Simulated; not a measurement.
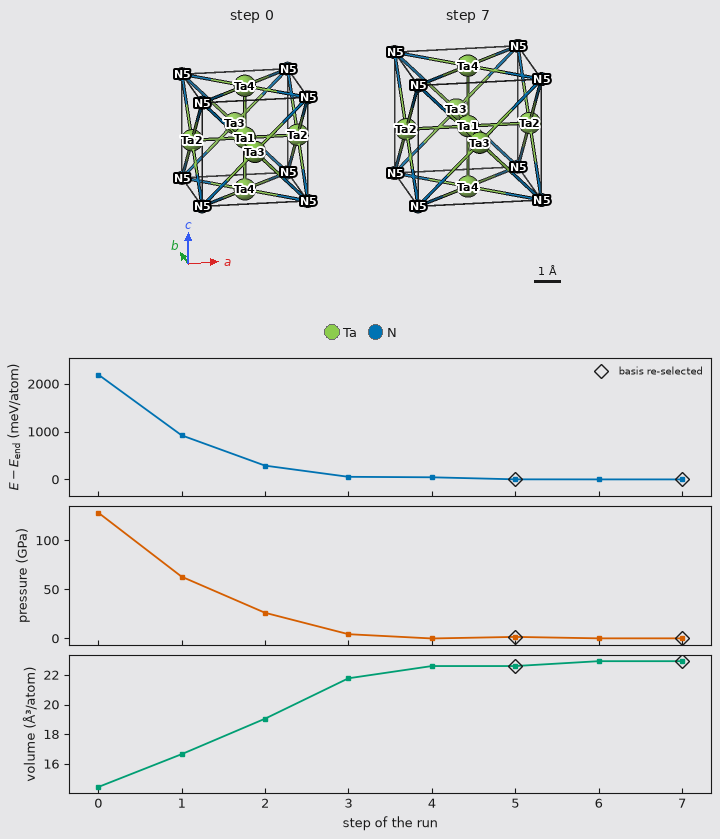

First and last geometry of a relaxation of solid Ta4N (a generated structure, set up in Pm-3m) (coarse preliminary run), with the history of the run. The picture is a ball-and-stick view of the cell of the calculation, seen slightly off an axis.

The calculation used an electronic-structure code, DFT PBE, scalar-relativistic, plane waves, PAW. (plane-wave cutoff 420 eV; k-point mesh 4 × 4 × 4; occupations gaussian; smearing width 0.1 eV; no spin polarisation; cell and atoms relaxed; force threshold 0.04 eV/Å; at most 70 steps)

What do the curves and the structures tell?

Answer. It converged. Over 5 accepted moves (7 points after the start) the energy falls by 2194 meV per atom. All forces vanish by symmetry, so only the cell relaxes. The pressure goes from 128.37 to 0.07 GPa. At 2 points the geometry stayed and the basis and grid were re-selected for the new cell (energy shift of 42.7 meV per atom at most each time). No atom moves by more than 0.005 Å relative to the cell. The drawn cell changes as follows: a = b = c 4.164 → 4.858 Å (+16.7 %); the volume changes by +58.8 %. Near-neighbour distances that change, for instance: Ta2–Ta3 2.944 → 3.435 Å, Ta2–N5 2.944 → 3.435 Å, Ta1–Ta2 2.082 → 2.429 Å. The space group stays Pm-3m (No. 221).

Limits of the set-up: the k-point mesh may be coarse for a cell with partly filled bands.

Time and hardware: the PBE cell relaxation behind this (5 atoms in its input) took 17 s of wall time on one thread of Intel Xeon Platinum 8259CL (Skylake/Cascade Lake), with a peak memory of 0.44 GiB. Launch command: `dft run input.yaml --threads 1 --pin off --max-ram 2560MiB --backend cpu --events-out ev --progress --plain --runs-dir out`. The host was shared with other jobs. The program was a development build.
